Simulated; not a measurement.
System: rocksalt PbS, space group Fm-3m, 2 atoms in the primitive cell, relaxed with r2SCAN; unstrained, cubic a = 5.974 Å. The cell is strained biaxially in the (111) plane; the length along [111] is relaxed again with r2SCAN. Points keep the names of the unstrained cell; those that the strain makes unlike carry their directions on the cubic axes x, y, z. Level of theory: r2SCAN, built-in PAW set, no spin polarisation, no spin-orbit coupling, 8×8×8 k mesh, 500 eV cutoff.

At 0 % the lowest conduction levels at the points plotted lie 0.69 eV (L [111]), 0.69 eV (L [1−1−1]/[1−11]/[11−1]) and 5.51 eV (Γ) above the valence top at L [1−1−1]/[1−11]/[11−1].

How does each level move from 0 % to +1 %?

Answer. L [111] falls by 0.10 eV, L [1−1−1]/[1−11]/[11−1] rises by 0.04 eV and Γ falls by 0.07 eV. Unstrained, the L points are equivalent. At +1 % the lowest conduction level is 0.59 eV at L [111] and 0.73 eV at L [1−1−1]/[1−11]/[11−1] above the valence top, a splitting of 0.14 eV, or 141 meV for each 1 % of strain on average.

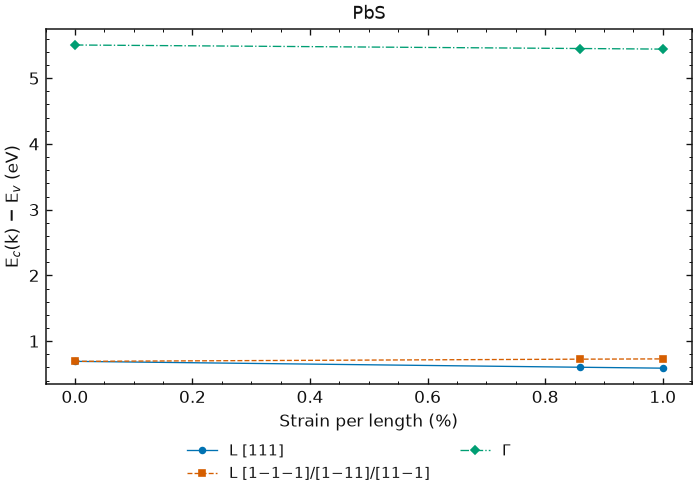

Lowest conduction level at each named k point, counted from the valence-band top at L [1−1−1]/[1−11]/[11−1].

| strain | L [111] (eV) | L [1−1−1]/[1−11]/[11−1] (eV) | Γ (eV) |
| --- | --- | --- | --- |
| 0 % | 0.69 | 0.69 | 5.51 |
| +0.86 % | 0.60 | 0.73 | 5.45 |
| +1 % | 0.59 | 0.73 | 5.44 |

The PAW data sets were made with another functional. Spin-orbit coupling is left out, which matters for Pb.

Timing: 3 timed runs behind this (r2SCAN single point; inputs of 2 atoms) took 2.3 to 9 s of wall time each, on 2 to 4 threads of Arm Neoverse N1 (where recorded). Launch command of the longest: `dft run input.yaml --threads 2 --pin off --max-ram 2211MiB --backend cpu --events-out ev --progress --plain --runs-dir out`. Some hosts were shared, and the program was a development build.
